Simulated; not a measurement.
# EuCl₂: what the fields show

```cif
data_structure
_symmetry_space_group_name_H-M 'P 1'
_symmetry_Int_Tables_number 1
_cell_length_a 6.7745
_cell_length_b 6.7745
_cell_length_c 6.7745
_cell_angle_alpha 90.000
_cell_angle_beta 90.000
_cell_angle_gamma 90.000
_cell_volume 310.91
loop_
_atom_site_label
_atom_site_type_symbol
_atom_site_fract_x
_atom_site_fract_y
_atom_site_fract_z
_atom_site_occupancy
Eu1 Eu 0.50000 0.00000 0.00000 1
Eu2 Eu 0.00000 0.50000 0.00000 1
Eu3 Eu 0.00000 0.00000 0.50000 1
Eu4 Eu 0.50000 0.50000 0.50000 1
Cl1 Cl 0.25000 0.25000 0.25000 1
Cl2 Cl 0.75000 0.75000 0.25000 1
Cl3 Cl 0.75000 0.25000 0.75000 1
Cl4 Cl 0.25000 0.75000 0.75000 1
Cl5 Cl 0.75000 0.25000 0.25000 1
Cl6 Cl 0.25000 0.75000 0.25000 1
Cl7 Cl 0.25000 0.25000 0.75000 1
Cl8 Cl 0.75000 0.75000 0.75000 1
```

Space group Fm-3m; a structure generated by program, which may or may not match a known phase; changed on purpose from its base cell (volume × 0.91); computed pressure about 4 GPa in this cell; no Hubbard U on the f states and no spin–orbit coupling; spin-polarised.

Theory: DFT PBE, scalar-relativistic, plane waves, PAW.

Core electrons are frozen (PAW), and the valence fields are smoothed inside the atomic spheres.

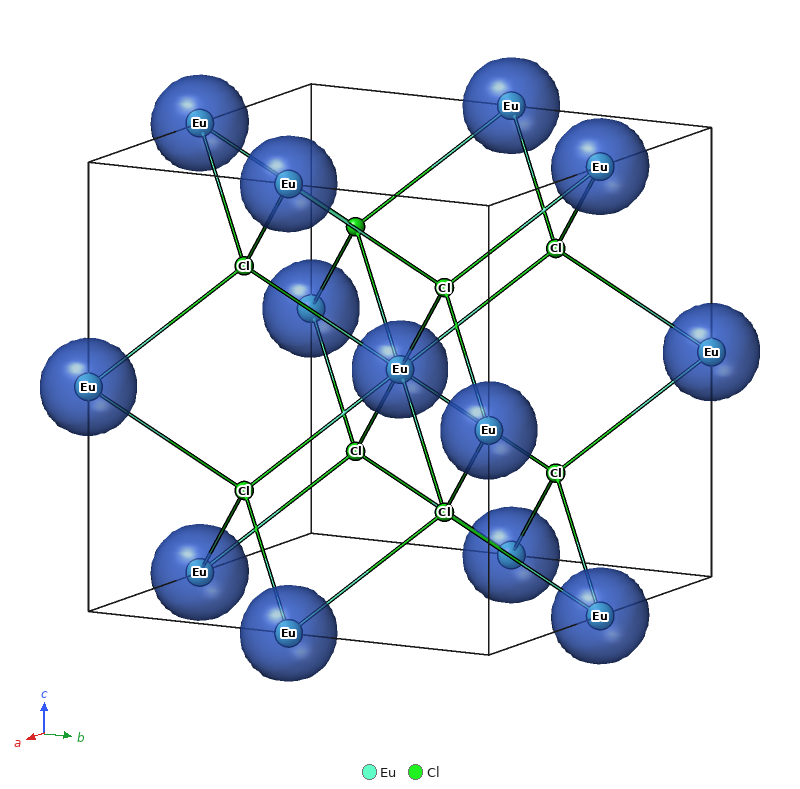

Figure 1. Isosurface of the magnetisation density (up minus down) at +0.8 e/Å³ (blue), seen at an oblique angle. Sticks mark near contacts.

Question: Which atoms carry the moments, and with what signs?

Answer: The spin density sits on Eu: +6.9 μB (×4) in one cell of 12 atoms: parallel moments, as they must be, since the calculation's own cell holds one magnetic site. The cell of the calculation (3 atoms) carries 7.0 μB of net spin moment.

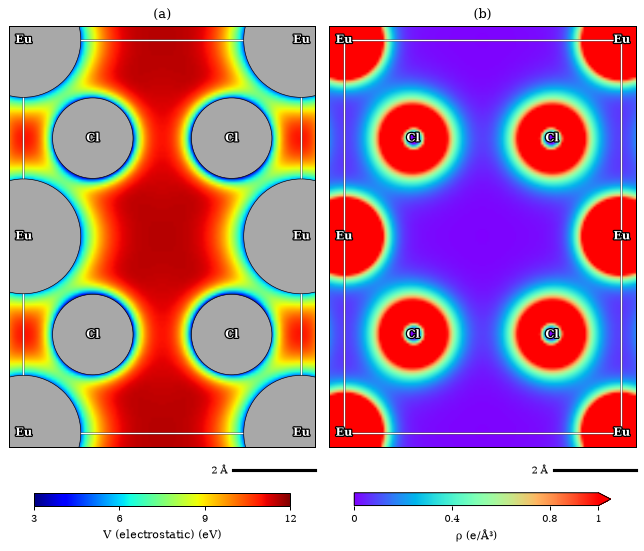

Figure 2. (a) electrostatic potential (local pseudopotential plus Hartree) felt by an electron; (b) valence electron density on the (011) plane of the conventional cell. Grey discs cover the atomic cores in the potential map.

Question: Interpret the plot.

Answer: Atoms in the plane: Eu and Cl.
Eu–Cl (2.93 Å): the density is about 0.19 e/Å³ at the midpoint.
Between the atoms the lowest density in this plane is 0.004 e/Å³.
Outside the cores the potential energy rises away from the atoms and is highest about 2.8 Å from the nearest atoms; its zero is arbitrary.

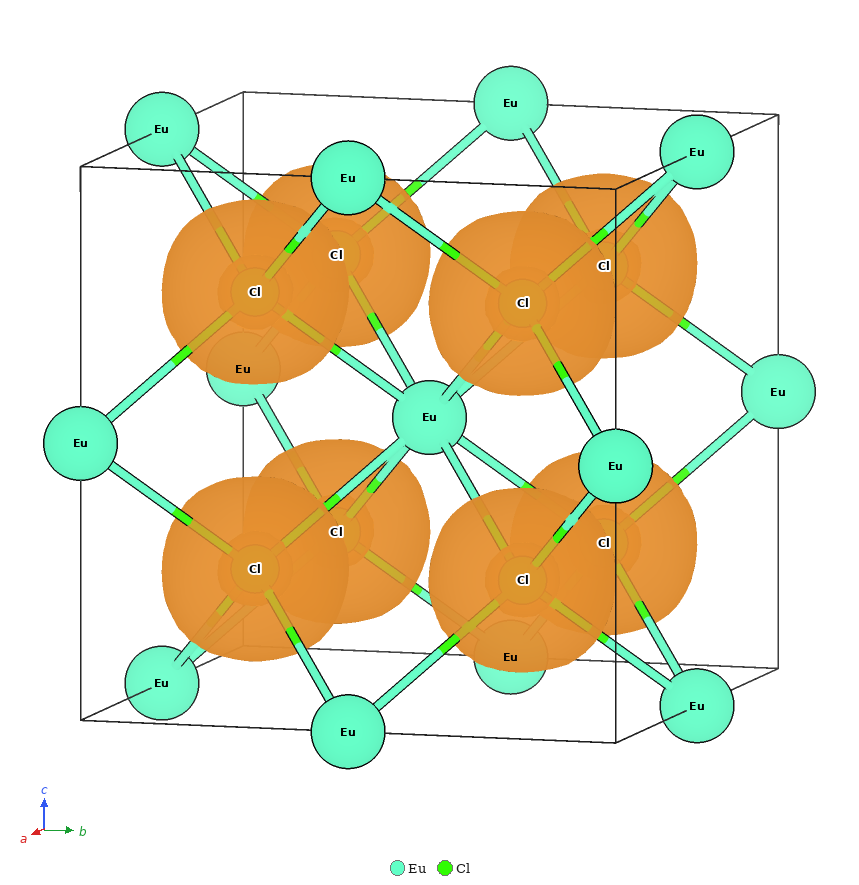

Figure 3. Isosurface of the electron localisation function at 0.75 (orange), seen slightly off an axis. Core shells and regions of very low density are left out. Sticks mark near contacts.

Question: Identify the bonds, lone pairs and shells in this picture.

Answer: At this value the surface marks out eight regions wrapped around Cl (the valence shell of each), counted in one cell of 12 atoms. Regions shared between cells count once. Along the contacts the grid gives the following. Eu–Cl (2.93 Å): the ELF peaks at about 0.90 in the valence shell of Cl, 0.8 Å from its nucleus, and drops to about 0.10 between the two atoms; no localised pair shows between them.

Question: Metal or insulator at this level of theory?

Answer: It is gapped, with a Kohn–Sham gap of 0.89 eV on the k-point mesh (the band edges may lie off the mesh, which would make the gap smaller).

The PBE single point behind this (3 atoms in its input) took 13 s of wall time on one thread of Arm Neoverse V1, with a peak memory of 0.41 GiB. Command: `dft run input.yaml --threads 1 --pin off --max-ram 2048MiB --backend cpu --events-out ev --progress --plain --runs-dir out`. The host was shared with other jobs. The program was a development build.
